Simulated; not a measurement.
System: antifluorite-type K$_{2}$Te, space group Fm-3m (No. 225), 3 atoms in the primitive cell, relaxed with r2SCAN; cubic a = 8.182 Å. Starting point: PBE, built-in PAW set, no spin polarisation, no spin-orbit coupling, 4×4×4 k mesh, 420 eV cutoff, fixed occupations. Many-body step: G0W0 with empty bands 946, screening cutoff 210 eV and frequency treatment contour deformation.

In PBE the smallest gap over these k points is 2.18 eV, with direct gaps of 2.23 eV at Γ, 3.17 eV at X and 3.97 eV at L.

### What does G0W0 give?

Over the k points that were corrected, the smallest gap goes from 2.18 eV in PBE (L to Γ) to 3.61 eV in G0W0 (L to Γ), a change of +1.43 eV (+66 %). Counted from the valence top, the lowest empty level moves by +1.43 eV at Γ, +1.47 eV at X and +1.62 eV at L; over the 8 points that were corrected the shifts run from +1.43 to +1.62 eV: a spread of 0.19 eV on a mean of 1.50 eV, so one scissor shift describes this level well. Only two empty levels a point were corrected, so a higher one could drop under them. The quasiparticle weight (renormalisation factor) lies between 0.75 and 0.81 for the top filled and first empty levels.

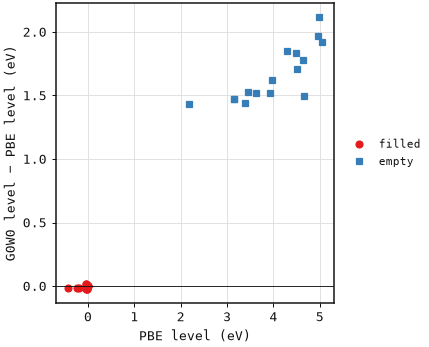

Change of each level from PBE to G0W0 against its PBE energy, both sets counted from their own valence top.

```
k point  PBE direct gap (eV)  G0W0 direct gap (eV)
      Γ                 2.23                  3.65
      X                 3.17                  4.67
      L                 3.97                  5.59
```

Spin-orbit coupling is left out, which matters for Te. The k mesh is thin for GW. The cell was built by a generator and needn't be a form met in nature. Bands, cutoffs and mesh are finite, so these values aren't at the basis limit.
